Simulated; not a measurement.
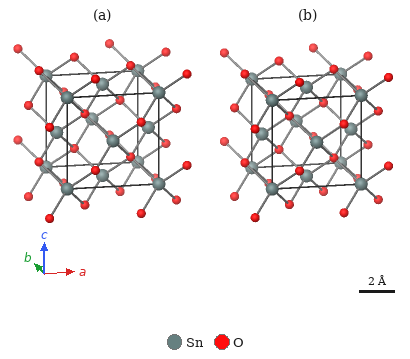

The structure of a crystal of SnO (built on the zincblende type) before (left) and after (right) a relaxation, at one scale.

The picture is a ball-and-stick view of the conventional cell (4 times the calculation's cell), seen slightly off an axis. Lengths and directions refer to the drawn axes.

These are results of an electronic-structure code, DFT, LDA, plane waves, PAW, not measurements. Set-up: plane-wave cutoff 420 eV; k-point mesh 8 × 8 × 8; occupations fermi dirac; smearing width 0.02 eV; no spin polarisation; cell and atoms relaxed; force threshold 0.005 eV/Å.

**Describe what moved and what it gained.**

The atoms keep their places relative to the cell (all moves are under 0.005 Å). The volume changes by −8.5 %, with a = b = c 5.477 → 5.317 Å (−2.9 %). Among the contacts that change: O–Sn 2.372 → 2.303 Å. The space group stays F-43m (No. 216). Over 3 accepted moves (5 points after the start) the energy falls by 28.4 meV per atom. All forces vanish by symmetry, so only the cell relaxes. The pressure goes from −5.12 to −0.02 GPa. At 2 points the geometry stayed and the basis and grid were re-selected for the new cell (energy shift of 3.5 meV per atom at most each time). The run took 8.6 s on 2 threads of Arm Neoverse N1 (shared host), peak memory 0.31 GiB.
